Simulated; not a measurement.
## GW calculation of AlN

System: AlN (4 atoms in the cell).
Method: G0W0 on r2SCAN, plane waves, PAW, no spin polarisation.

The structure was built on a prototype by a generator. The geometry comes from this level: r2SCAN. It belongs to a series of runs on one base structure; here: k mesh. Figures and captions count atoms from 1; the log counts them from 0 in places.

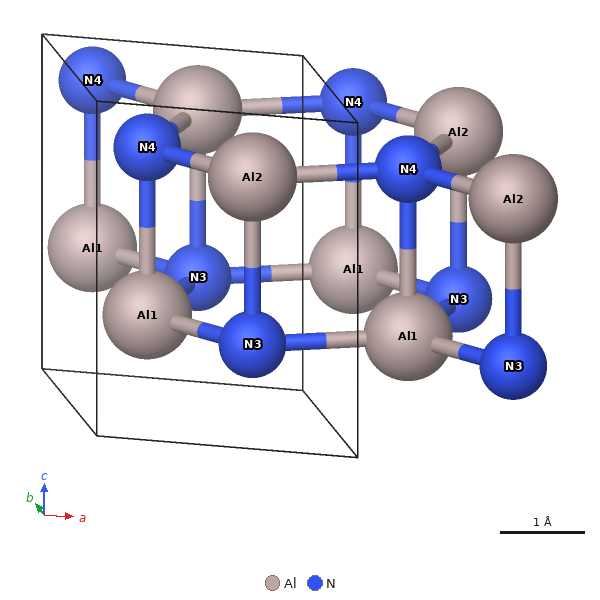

*The input geometry (ball-and-stick view of the cell of the calculation, repeated 2 × 2 × 1, seen slightly off an axis; atoms are numbered from 1 in the order of the input).*

Near neighbours in the crystal (not all of them lie inside the picture): Al has 5 N at 1.90 to 2.07 Å; N has 5 Al at 1.90 to 2.07 Å.

### Input
```yaml
crystal:
  lattice:
    - [3.2923468268, 0.0, 0.0]
    - [-1.6461734134, 2.8512559901, 0.0]
    - [0.0, 0.0, 4.1369586208]
  atoms:
    - { symbol: Al, position: [0.3333333333, 0.6666666667, 0.25] }
    - { symbol: Al, position: [0.6666666667, 0.3333333333, 0.75] }
    - { symbol: "N", position: [0.6666666667, 0.3333333333, 0.25] }
    - { symbol: "N", position: [0.3333333333, 0.6666666667, 0.75] }
kpoints:
  mp_grid: { grid: [6, 6, 4] }
hamiltonian:
  xc: r2scan
scf:
  occupations: { method: fixed }
gw:
  n_empty_bands: 63
  ecut_chi: 80
  qp_bands: [v2, c2]
  qp_kpoints: band_edges
  screening: { model: contour_deformation }
```

Run on 2 threads of Arm Neoverse V2, 24 GiB of memory available, shared host.

Command:
```bash
dft run input.yaml --threads 2 --pin off --max-ram 3686MiB --backend cpu --events-out ev --progress --plain --runs-dir out
```

### The program's output
```
Engine: dft, aarch64-unknown-linux-gnu
Pseudopotentials: kind: paw
Pseudopotential: Al, paw, valence charge 3, recommended cutoff 500 eV (meta_gga), Al.paw
Pseudopotential: N, paw, valence charge 5, recommended cutoff 500 eV (meta_gga), N.paw
Functional definition: r2SCAN
  parameter k0 = 0.174
  parameter k1 = 0.065
  parameter a1 = 4.9479
  exchange = r2scan_x(k0 = k0, k1 = k1, a1 = a1)
  correlation = r2scan_c
Crystal: 4 atoms, lattice volume = 38.835 Å³
Basis set: ecut = 500 eV, 987 PW (Γ), exchange–correlation on 100×100×128 points (64 copies of the dense FFT grid, shifted against one another)
Bands: 12, of which v1, the nominal top of the filled ones, is band 8 counted from 1 (7 counted from 0)
Symmetry: 24 space group operations
Space group: P63/mmc (ITA 194), of the structure as read, at distance tolerance 3.4e-5 Å
k-points: 21 of 144
Non-local potential: Al, projectors of the file, l = 0: 2, l = 1: 2, l = 2: 1
Non-local potential: N, projectors of the file, l = 0: 2, l = 1: 2, l = 2: 1
PAW form: soft (Blöchl's): semilocal exchange-correlation on the pseudo side does not see the compensation charge
PAW frozen core: Al, regenerated for the run's functional (the file was generated under x = pbe(κ = 0.804, μ = 0.2195149727645171), c = pbe(β = 0.06672455060314922))
PAW frozen core: N, regenerated for the run's functional (the file was generated under x = pbe(κ = 0.804, μ = 0.2195149727645171), c = pbe(β = 0.06672455060314922))
PAW one-centre angular grid: Al, 302 points (default); XC on 160 Gauss nodes
PAW one-centre angular grid: N, 302 points (default); XC on 160 Gauss nodes
Initial density: superposition of atomic densities (neutral atoms: chi_scale 0, normalization atom), corrected by the library's trained network
Initial wavefunctions: pseudopotential atomic-orbital guess
Functional: x = r2scan, c = r2scan; τ floored in thin density (d = 2e-4 eV/Å³)
SCF iter   1: F=—  HF=-1856.349077 eV  |F-HF|=—  |Δ(HF+E_count)|=         —  Δρ=8.13e-3  dr2=2.74e-2  dr2_τ=3.34e-1  ethr=1.77e-3  ⟨swp⟩=5.4  Hψ=1422  notcnv=0  defer=39
preconditioner: auto → none  [insulator: Δε(μ)=3.953 eV  Ē_g=14.846 eV  n_scr=8 (ndim 8)  ℏωp=23.8 eV  f_vac=0.000  ε∞_Penn≈3.6]
SCF iter   2: F=—  HF=-1856.521063 eV  |F-HF|=—  |Δ(HF+E_count)|=   1.72e-1  Δρ=5.02e-3  dr2=4.23e-3  dr2_τ=5.07e-4  ethr=1.71e-4  ⟨swp⟩=3.0  Hψ=668  notcnv=0  defer=41
SCF iter   3: F=—  HF=-1856.521624 eV  |F-HF|=—  |Δ(HF+E_count)|=   5.62e-4  Δρ=1.35e-3  dr2=3.59e-4  dr2_τ=6.31e-5  ethr=2.64e-5  ⟨swp⟩=3.0  Hψ=443  notcnv=0  defer=42
SCF iter   4: F=—  HF=-1856.521630 eV  |F-HF|=—  |Δ(HF+E_count)|=   5.93e-6  Δρ=1.63e-4  dr2=9.92e-6  dr2_τ=7.75e-7  ethr=2.24e-6  ⟨swp⟩=3.0  Hψ=462  notcnv=0  defer=42
SCF iter   5: F=—  HF=-1856.521628 eV  |F-HF|=—  |Δ(HF+E_count)|=   2.47e-6  Δρ=6.80e-5  dr2=1.94e-6  dr2_τ=1.15e-7  ethr=6.20e-8  ⟨swp⟩=2.0  Hψ=406  notcnv=0  defer=5
SCF iter   6: F=—  HF=-1856.521628 eV  |F-HF|=—  |Δ(HF+E_count)|=   2.54e-7  Δρ=2.85e-5  dr2=3.39e-7  dr2_τ=5.93e-9  ethr=1.21e-8  ⟨swp⟩=2.2  Hψ=420  notcnv=0  defer=3
SCF iter   7: F=-1856.521628 eV  HF=-1856.521628 eV  |F-HF|=6.02e-9  |Δ(HF+E_count)|=   1.77e-8  Δρ=5.61e-6  dr2=1.32e-8  dr2_τ=2.40e-10  ethr=6.25e-10  ⟨swp⟩=4.1  Hψ=1024  notcnv=0
SCF 1 converged in 7 iterations: F = -1856.521628 eV  dr2 = 1.32e-8
  greatest PAW one-centre occupation: 0.795 electrons in one spin orbital (limit 2), on the N atom at site 3 (counted from 0), in its partial waves of l = 0
NSCF: frozen V_eff on 21 k-points
G₀W₀ screening: q 1/21
G₀W₀ screening: q 2/21 (q-point 17)
G₀W₀ screening: q 3/21 (q-point 5)
G₀W₀ screening: q 4/21 (q-point 8)
G₀W₀ screening: q 5/21 (q-point 14)
G₀W₀ screening: q 6/21 (q-point 16)
G₀W₀ screening: q 7/21 (q-point 18)
G₀W₀ screening: q 8/21 (q-point 4)
G₀W₀ screening: q 9/21 (q-point 6)
G₀W₀ screening: q 10/21 (q-point 7)
G₀W₀ screening: q 11/21 (q-point 9)
G₀W₀ screening: q 12/21 (q-point 11)
G₀W₀ screening: q 13/21
G₀W₀ screening: q 14/21 (q-point 15)
G₀W₀ screening: q 15/21 (q-point 20)
G₀W₀ screening: q 16/21 (q-point 10)
G₀W₀ screening: q 17/21 (q-point 12)
G₀W₀ screening: q 18/21 (q-point 2)
G₀W₀ screening: q 19/21
G₀W₀ screening: q 20/21 (q-point 21)
G₀W₀ screening: q 21/21 (q-point 3)
G₀W₀ self-energy: k 1/9
G₀W₀ self-energy: k 2/9
G₀W₀ self-energy: k 3/9
G₀W₀ self-energy: k 4/9
G₀W₀ self-energy: k 5/9
G₀W₀ self-energy: k 6/9
G₀W₀ self-energy: k 7/9
G₀W₀ self-energy: k 8/9
G₀W₀ self-energy: k 9/9
SCF converged after 7 iterations
Free energy (F): -1856.521628 eV
Harris-Foulkes:  -1856.521628 eV  (|F-HF|=6.02e-9)
Internal energy: -1856.521628 eV  (E = F + TS)
E sigma→0 (E₀):  -1856.521628 eV
Fermi energy:    9.087009 eV
--- Per-component energies (eV) ---
  E_band       = 36.092975
  E_kinetic    = 324.838978
  E_local      = -431.488837  (includes V_loc(G=0)·N_el)
  E_nonlocal   = 107.355250
  E_hartree    = 154.783469
  E_xc         = -198.981099
  E_vxc        = -240.362831  (∫ρ·V_xc dr)
  E_paw        = -1204.616956  (= ΣΔE_a)
  E_vpaw       = -46.770482  (= ΣTr[D̂ρ^β])
  E_aug_tail   = 0.000040  (compensation charges beyond the density's cutoff)
  E_vtau       = 12.956428  (kinetic-family band-sum trace: ∫τ·v_τ [+ j·A + Jᵃ·Aᵃ] dr)
  E_ewald      = -608.233127
  E_core_change = -0.179345  (= ΣΔE_core)
  E_smearing   = -0.000000  (= −TS)
  E_closure    = 0.000000  (closes the sum)
  Σ components = -1856.521628   (vs F -1856.521628, Δ=0.00e0)
--- Band table (eV; the first three rows and the last of 21) ---
  k-point 0: bands = ["-8.7294", "-4.9730", "1.9186", "5.6156", "5.6156", "7.3804", "7.3804", "9.0870", "13.1168", "14.4829", "18.2556", "18.2556"]
  k-point 1: bands = ["-8.3347", "-5.7890", "2.9803", "5.8517", "5.8517", "7.1029", "7.1029", "7.6639", "14.2220", "15.1024", "17.9221", "17.9221"]
  k-point 2: bands = ["-7.2374", "-7.2374", "5.2216", "5.2216", "6.4551", "6.4551", "6.4551", "6.4551", "15.5628", "15.5628", "18.3820", "18.3820"]
  k-point 20: bands = ["-5.9408", "-5.9408", "2.0130", "2.0130", "3.7606", "3.7606", "8.2265", "8.2265", "16.7225", "16.7225", "18.1743", "18.1743"]
--- G₀W₀: contour deformation, 5 samples at zero and on the imaginary axis and 1 off it, 144 q-points, 63 empty bands' worth ---
  eigenvalues of the whole cell's RPA ε∞ on this k-mesh (on a slab, of 1 + 4πα/V) = 3.8575, 3.8575, 4.2667; static W/v taken at q = 0 is 0.249601
  bands read: the sum over 71 bands ends inside a degenerate multiplet in 7 slots, whose members it reads at an even weight; the widest, k=2: bands 71 to 72 (counted from 1) at 1/2 each
  gw.qp_kpoints: band_edges: 9 of 21 stored k-points solved, in 1 pass; an edge of the gap read off the rows below is read off those points alone
    valence top: of the k-points left out ik 4 came nearest to being solved in a further pass, in band 8 (counted from 1, as in the quasiparticle table): it holds the edge there only if its correction is more favourable than any solved in that band by at least 0.901 eV; those differ by 0.267 eV
    conduction bottom: of the k-points left out ik 1 came nearest to being solved in a further pass, in band 9 (counted from 1, as in the quasiparticle table): it holds the edge there only if its correction is more favourable than any solved in that band by at least 0.925 eV; those differ by 0.296 eV
    ik  band        ε_KS         Σx   Σc(E_QP)       V_xc       Z   E_QP_lin       E_QP  E_QP is
     0     7      7.3804   -21.5336     3.3962   -17.7414  0.8046     6.9833     6.9844  root
     0     8      9.0870   -22.1185     3.1879   -18.7232  0.8091     8.8793     8.8796  root
     0     9     13.1168    -9.1508    -3.7928   -13.6606  0.8364    13.8368    13.8338  root
     0    10     14.4829    -8.0651    -4.0239   -12.7817  0.8441    15.1785    15.1756  root
     3     7      7.5241   -21.7915     3.4015   -18.0184  0.8047     7.1515     7.1525  root
     3     8      8.5370   -21.7934     3.2541   -18.2428  0.8077     8.2399     8.2405  root
     3     9     14.2688    -9.2427    -3.8322   -13.9042  0.8299    15.1024    15.0981  root
     3    10     15.4916    -8.2937    -4.1407   -13.2177  0.8388    16.2789    16.2749  root
     6     7      7.1728   -21.0985     3.4215   -17.1902  0.8029     6.6841     6.6860  root
     6     8      7.6061   -21.9816     3.4039   -18.2081  0.8048     7.2355     7.2365  root
     6     9     14.2377    -6.8442    -3.9256   -11.3662  0.8419    14.8363    14.8341  root
     6    10     16.8329    -9.0664    -4.4067   -14.4183  0.8258    17.7850    17.7781  root
     8     7      7.2199   -21.0370     3.3824   -17.1802  0.8038     6.7437     6.7455  root
     8     8      7.2199   -21.0370     3.3824   -17.1802  0.8038     6.7437     6.7455  root
     8     9     15.0023    -7.0598    -3.9851   -11.6991  0.8371    15.6592    15.6565  root
     8    10     15.0023    -7.0598    -3.9851   -11.6991  0.8371    15.6592    15.6565  root
     9     7      6.0773   -20.5635     3.5548   -16.3916  0.7977     5.4566     5.4602  root
     9     8      7.5990   -22.0160     3.4057   -18.2326  0.8048     7.2202     7.2213  root
     9     9     13.7219    -6.5369    -3.8849   -10.9582  0.8459    14.2600    14.2583  root
     9    10     17.0610    -6.0041    -4.1406   -10.7594  0.8335    17.6786    17.6757  root
    10     7      6.9369   -21.6264     3.4787   -17.6745  0.8026     6.4619     6.4637  root
    10     8      7.5230   -21.3721     3.4029   -17.5296  0.8043     7.0819     7.0834  root
    10     9     14.3667    -6.8165    -3.9149   -11.3340  0.8411    14.9715    14.9693  root
    10    10     14.9086    -6.7267    -4.0208   -11.3270  0.8426    15.4903    15.4882  root
    14     7      7.4673   -21.5475     3.4222   -17.7132  0.8038     7.0540     7.0553  root
    14     8      7.4673   -21.5475     3.4222   -17.7132  0.8038     7.0540     7.0553  root
    14     9     15.4139    -6.9956    -4.0809   -11.7639  0.8340    16.1044    16.1012  root
    14    10     15.4139    -6.9956    -4.0809   -11.7639  0.8340    16.1044    16.1012  root
    17     7      7.8598   -21.5923     3.3527   -17.8713  0.8055     7.4905     7.4915  root
    17     8      7.8598   -21.5923     3.3527   -17.8713  0.8055     7.4905     7.4915  root
    17     9     15.6299    -7.2652    -4.0697   -12.0725  0.8319    16.3713    16.3675  root
    17    10     15.6299    -7.2652    -4.0697   -12.0725  0.8319    16.3713    16.3675  root
    20     7      8.2265   -21.8531     3.3282   -18.2152  0.8063     7.9162     7.9169  root
    20     8      8.2265   -21.8531     3.3282   -18.2152  0.8063     7.9162     7.9169  root
    20     9     16.7225    -7.1321    -4.2674   -12.2322  0.8209    17.5610    17.5552  root
    20    10     16.7225    -7.1321    -4.2674   -12.2322  0.8209    17.5610    17.5552  root
```

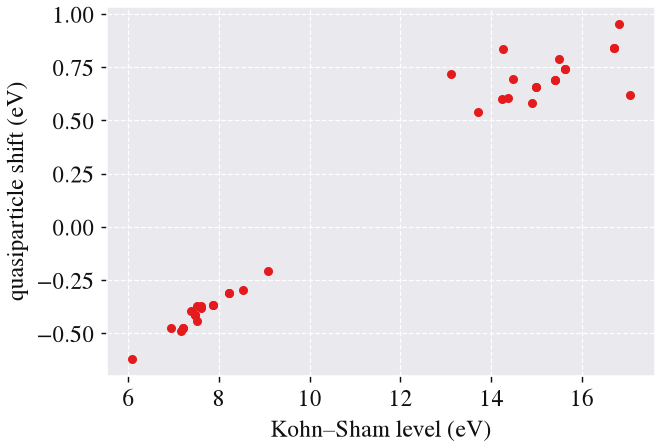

*Quasiparticle corrections (linearised) against the Kohn–Sham levels, for the bands and k-points computed.*

On this mesh the gap goes from 4.03 to 4.95 eV.

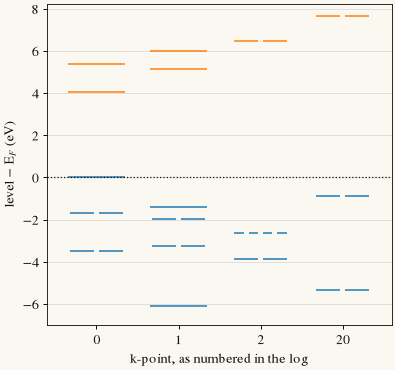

*Kohn–Sham levels near the Fermi level (dotted) at the few k-points that the log prints; levels within 0.02 eV of each other stand side by side.*

Among these points the highest filled and lowest empty levels are 4.03 eV apart, which is the gap on the mesh.

### Results in brief

- outcome: converged
- space group (tolerance 0.01 Å): P6₃/mmc (194)
- electrons treated: 16
- free energy: −1856.5216 eV
- Fermi energy: 9.087 eV
- gap on the k-point mesh: 4.03 eV
- quasiparticle gap on the mesh: 4.95 eV
- wall time: 16 s (CPU time 29 s)
- peak memory: 0.35 GiB

### Notes

The GW levels are not extrapolated in basis or mesh.
